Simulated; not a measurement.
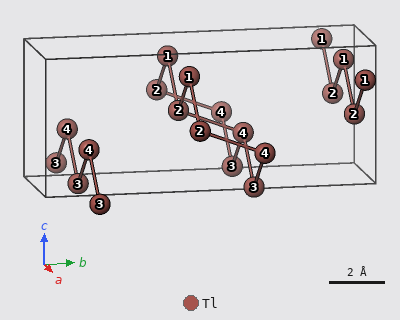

This is the input geometry for a relaxation of crystalline Tl (built on the black phosphorus_64 type) (coarse preliminary run). The picture is a ball-and-stick view of the conventional cell (2 times the calculation's cell), repeated 2 × 1 × 1 with one cell outlined, seen slightly off an axis. Lengths and directions refer to the drawn axes.

Case: black phosphorus type (Cmce, No. 64).

Computed with DFT PBEsol, scalar-relativistic, plane waves, PAW.

Input file:
```yaml
crystal:
  lattice:
    - [1.9557339937, -6.2039900104, 0.0]
    - [1.9557339937, 6.2039900104, 0.0]
    - [0.0, 0.0, 5.1759002372]
  atoms:
    - { symbol: Tl, position: [0.098, 0.902, 0.91] }
    - { symbol: Tl, position: [0.598, 0.402, 0.59] }
    - { symbol: Tl, position: [0.902, 0.098, 0.09] }
    - { symbol: Tl, position: [0.402, 0.598, 0.41] }
basis:
  ecutwfc: 420
kpoints:
  mp_grid: { grid: [6, 6, 4] }
hamiltonian:
  xc: pbesol
scf:
  occupations: { method: gaussian, width: 0.1 }
  lower_state_search: "off"
output:
  forces: true
  stress: true
  eigenvalues: true
relax:
  adjacent_minimum: "off"
  f_tol: 0.04
  max_steps: 70
  cell: { stress_tol: 0.4 }
```

Question: Where does the relaxation end?

Answer: The largest moves relative to the cell, 0.61 Å, are those of Tl1, Tl2, Tl3 and Tl4. Tl2 goes along [0 −1 −3]. The drawn cell changes as follows: a 3.911 → 3.847 Å (−1.7 %), b 12.408 → 12.018 Å (−3.1 %), c 5.176 → 5.160 Å (−0.3 %); the volume changes by −5.1 %. Among the contacts that change: Tl1–Tl3 4.350 → 3.438 Å, Tl1–Tl2 4.026 → 3.220 Å, Tl1–Tl2 (another image) 2.563 → 3.216 Å, Tl1–Tl3 (another image) 2.604 → 3.159 Å. New bonds form: Tl1–Tl2 (4.03 → 3.22 Å), Tl1–Tl3 (4.35 → 3.44 Å), Tl2–Tl4 (4.35 → 3.44 Å), Tl3–Tl4 (4.03 → 3.22 Å). Among the angles between lasting bonds that change: Tl2–Tl1–Tl2 99.5° → 73.5°, Tl2–Tl1–Tl3 103.4° → 90.0°. The space group (tolerance 0.01 Å) goes from Cmce (No. 64) to Fmmm (No. 69). Over 4 accepted moves (5 points after the start) the energy falls by 4.331 eV per cell of the calculation. The largest force component goes from 3 to 0.016 eV/Å. Pressure: 16.75 GPa at the start and −0.20 GPa at the end. At 1 point the geometry stayed and the basis and grid were re-selected for the new cell (energy shift of 1.5 meV per cell of the calculation at most each time).

The structure at the end:

```xyz
4
Lattice="1.9233 -6.0091 0.0000 1.9233 6.0091 0.0000 0.0000 0.0000 5.1596" Properties=species:S:1:pos:R:3 pbc="T T T"
Tl    1.9233    4.4296    5.1585
Tl    1.9233   -1.5794    2.5809
Tl    1.9233   -4.4296    0.0011
Tl    1.9233    1.5794    2.5787
```

After the run, drawn alike:

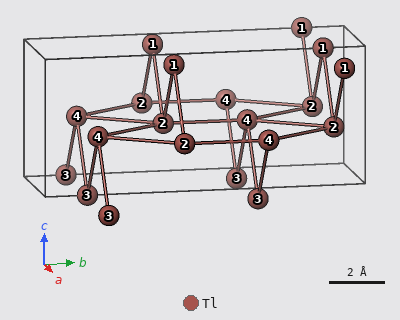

The PBEsol cell relaxation behind this (4 atoms in its input) took 30 s of wall time on one thread (processor not recorded). The program was a development build.
